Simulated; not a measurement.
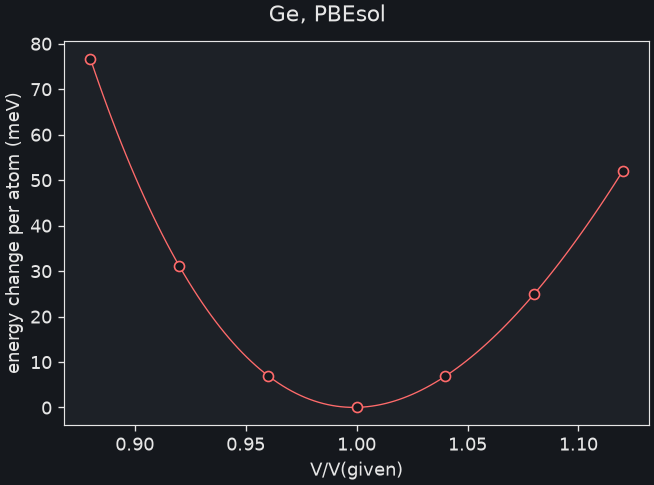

Plotted: energy change per atom against V/V(given) for Ge, space group P6/mmm (No. 191).

Cell as given: a = 4.829 Å, b = 4.829 Å, c = 2.733 Å, α = 90.00°, β = 90.00°, γ = 120.00°; 3 atoms.

Computed with an electronic-structure code: plane-wave DFT, scalar-relativistic PAW made under PBE with cores redone for the functional, no dispersion; the given relaxed cell is scaled uniformly, energy at zero smearing counts from the unscaled cell, pressure at the given Fermi-Dirac smearing is positive in compression. Level: PBEsol, no spin polarisation.

wave cutoff 420 eV; smearing width 0.1 eV; k mesh 9×9×13.

V(given) is 18.39 Å³/atom.

This calculation gives: equilibrium volume 18.37 Å³/atom and bulk modulus 75.5 GPa.

Now the level changes from PBEsol to BLYP, each curve being scaled from that level's own relaxed cell. The second calculation uses k mesh 8×8×12. What happens?

The equilibrium volume rises from 18.37 to 21.53 Å³/atom (+17 %) and the bulk modulus falls from 75.5 to 47.6 GPa (−37 %).

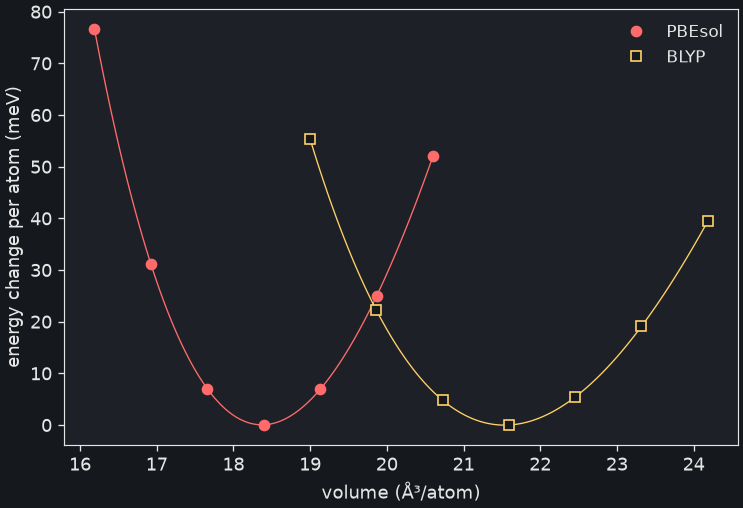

The two results together.

V0 and the bulk modulus come from third-order Birch–Murnaghan fits.

Wall-clock times with 3 atoms in the input: PBEsol equation of state (7 runs), 2.9 to 4.5 s each on 2 threads (processor not recorded); BLYP equation of state (6 runs), 6.9 to 11 s each on 2 threads of Arm Neoverse N1. The times give a sense of scale, and aren't a controlled comparison. Some hosts were shared, and the program was a development build.
